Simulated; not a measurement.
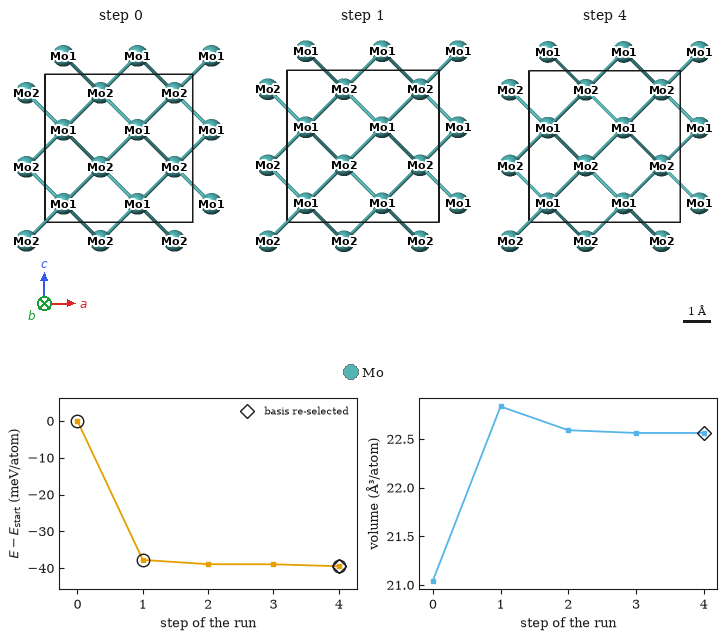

Frames of a relaxation of solid Mo (a generated structure, set up in Fd-3m), marked on the history of the run. The picture is a ball-and-stick view of the conventional cell (4 times the calculation's cell), seen along the b axis. Lengths and directions refer to the drawn axes.

Phase: diamond.

Level of theory: DFT, r2SCAN, plane waves (500 eV) with PAW, scalar-relativistic.

The input:
```yaml
crystal:
  lattice:
    - [0.0, 2.7608283082, 2.7608283082]
    - [2.7608283082, 0.0, 2.7608283082]
    - [2.7608283082, 2.7608283082, 0.0]
  atoms:
    - { symbol: Mo, position: [0.125, 0.125, 0.125] }
    - { symbol: Mo, position: [0.875, 0.875, 0.875] }
hamiltonian:
  xc: r2scan
  pseudopotentials:
    kind: paw
    paw:
      Mo: "pseudopotentials/Mo.paw"
basis:
  ecutwfc: 500
  fft_grid_basis: typed
kpoints:
  mp_grid: { grid: [10, 10, 10], shift: [0, 0, 0] }
magnetization:
  spin_polarized: false
scf:
  occupations: { method: fermi_dirac, width: 0.1 }
relax:
  max_steps: 60
  f_tol: 0.01
  cell: {}
output:
  write_density: true
  write_potential: true
  elf: true
  volumetric_format: npy
```

Command:
```bash
dft run input.yaml --threads 1 --pin off --max-ram 3584MiB --backend cpu --events-out ev --progress --plain --runs-dir out
```

**What happens along the run?**

Over 3 accepted moves (4 points after the start) the energy falls by 39.5 meV per atom. All forces vanish by symmetry, so only the cell relaxes. The pressure goes from 8.83 to 0.01 GPa. The SCF was repeated once at an unchanged geometry on a basis and grid sized afresh for the cell, which shifted the energy by 0.5 meV per atom at most. The atoms keep their places relative to the cell (all moves are under 0.005 Å). Cell: a = b = c 5.522 → 5.651 Å (+2.4 %). Volume +7.2 %. Some distances before and after: Mo1–Mo2 2.391 → 2.447 Å. The space group stays Fd-3m (No. 227). The run may lie on a higher electronic state than the lowest, so the end point isn't shown to be the ground-state structure. Energy changes below include the shifts from bases selected anew. From step 0 to 1: volume +8.5 %, energy −37.8 meV per atom. From step 1 to 4: volume −1.2 %, energy −1.7 meV per atom.

Cost: the r2SCAN relaxation behind this (2 atoms in its input) took 50 s on one thread of Intel Xeon Platinum 8259CL (Skylake/Cascade Lake). The host was shared, and the program was a development build.
